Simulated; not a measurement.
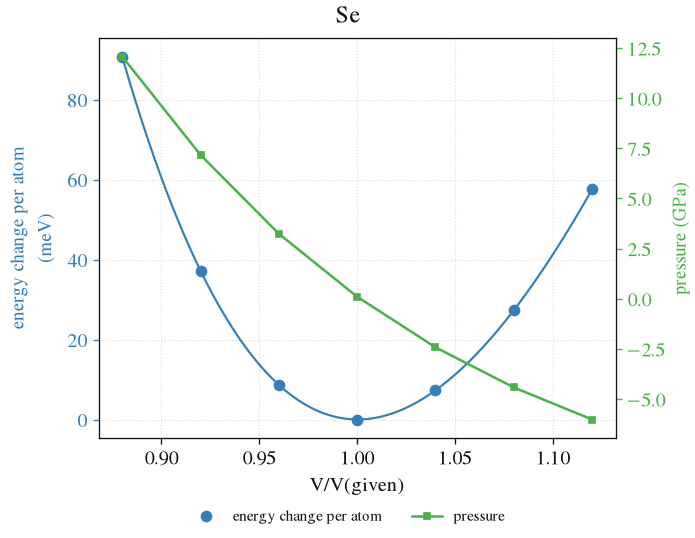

The picture above shows the energy change per atom and pressure against V/V(given) for Se, space group Pm-3m (No. 221).

Cell as given: a = 2.831 Å, b = 2.831 Å, c = 2.831 Å, α = 90.00°, β = 90.00°, γ = 90.00°; 1 atom.

How it was computed, with an electronic-structure code: plane-wave DFT, scalar-relativistic PAW made under PBE with cores redone for the functional, no dispersion; the given relaxed cell is scaled uniformly, energy at zero smearing counts from the unscaled cell, pressure at the given Fermi-Dirac smearing is positive in compression. Level: PBE, no spin polarisation.

- wave cutoff: 420 eV
- smearing width: 0.1 eV
- k mesh: 18×18×18

V(given) is 22.68 Å³/atom.

Give the values behind the plot as a table.

```json
{"V/V(given)": "0.88", "energy change per atom (meV)": "90.73", "pressure (GPa)": "12.07"}
{"V/V(given)": "0.92", "energy change per atom (meV)": "37.24", "pressure (GPa)": "7.17"}
{"V/V(given)": "0.96", "energy change per atom (meV)": "8.66", "pressure (GPa)": "3.24"}
{"V/V(given)": "1.00", "energy change per atom (meV)": "0.00", "pressure (GPa)": "0.10"}
{"V/V(given)": "1.04", "energy change per atom (meV)": "7.30", "pressure (GPa)": "-2.42"}
{"V/V(given)": "1.08", "energy change per atom (meV)": "27.34", "pressure (GPa)": "-4.42"}
{"V/V(given)": "1.12", "energy change per atom (meV)": "57.53", "pressure (GPa)": "-6.02"}
```

Time and hardware: 7 timed runs behind this (PBE equation of state) took 3.6 to 5.3 s of wall time each (median 5 s), on one thread (processor not recorded). The program was a development build.
